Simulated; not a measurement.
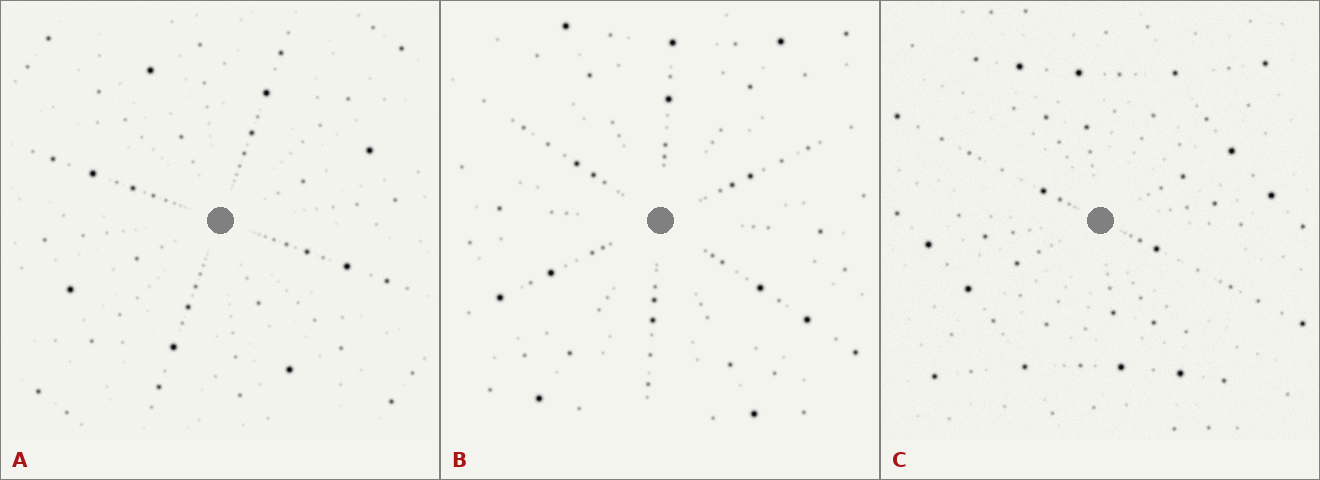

Simulated back-reflection Laue patterns (white X-rays, 0.45 to 2.2 Å, flat plate covering ±45° about the beam, kinematic intensities, seen from the source). Crystal: Cu, space group Fd-3m (No. 227), a = 5.418 Å. Structure: the end point of a relaxation with DFT, revPBE, plane waves (420 eV) with PAW, scalar-relativistic; the starting structure was generated, so it need not be a known form of this composition.

**The directions [001], [110], [111] point towards the source, in some order. Which is which?**

A: [001], symmetry 4mm (a fourfold axis with mirror lines). B: [111], symmetry 3m (a threefold axis with three mirror lines). C: [110], symmetry 2mm (a twofold axis with two mirror lines). The Laue class is m-3m.

Time and hardware: the revPBE relaxation behind this (2 atoms in its input) took 9.9 s (wall time) on 2 threads of Arm Neoverse V2. The host was shared, so the time is rough. The program was a development build.
